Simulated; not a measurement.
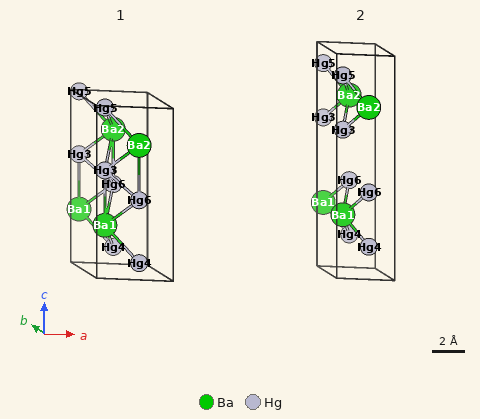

Two geometries of crystalline BaHg2 (a generated structure, set up in P6_3/mmc), drawn at one scale. One is the start of a relaxation, the other its converged end. The picture is a ball-and-stick view of the cell of the calculation, repeated 1 × 2 × 1 with one cell outlined, seen slightly off an axis.

Computed with DFT, PAW plane waves, PBE. Settings: plane-wave cutoff 420 eV; k-point mesh 6 × 6 × 2; occupations fermi dirac; smearing width 0.1 eV; no spin polarisation; cell and atoms relaxed; at most 40 steps.

Which geometry has the lower energy?

Answer. Structure 1 is the relaxed one. Over 15 accepted moves (18 points after the start) the energy falls by 1633 meV per atom. The largest force component goes from 5.3 to 0.0029 eV/Å. Pressure: 29.71 GPa at the start and 0.00 GPa at the end. At 3 points the geometry stayed and the basis and grid were re-selected for the new cell (energy shift of 28.5 meV per atom at most each time). The largest moves relative to the cell, 0.68 Å, are those of Hg3, Hg4, Hg5 and Hg6. Hg5 goes along +c. Ba stays in place. The volume changes by +34.5 %, with a = b 3.710 → 4.905 Å (+32.2 %), c 14.435 → 11.106 Å (−23.1 %). Near-neighbour distances that change, for instance: Ba1–Hg3 5.471 → 3.531 Å, Hg3–Hg6 4.296 → 3.209 Å, Ba1–Hg4 2.764 → 3.480 Å. New near contacts form: Ba1–Hg3 (5.47 → 3.53 Å), Ba1–Hg5 (5.47 → 3.53 Å), Ba2–Hg4 (5.47 → 3.53 Å), Ba2–Hg6 (5.47 → 3.53 Å). Among the angles between lasting bonds that change: Hg3–Ba2–Hg5 78.4° → 71.1°, Hg3–Ba2–Hg3 84.3° → 89.6°, Ba2–Hg5–Ba2 84.3° → 89.6°. The space group stays P6_3/mmc (No. 194). The run took 3.1 min on 1 thread of Arm Neoverse V2 (shared host), peak memory 0.54 GiB.
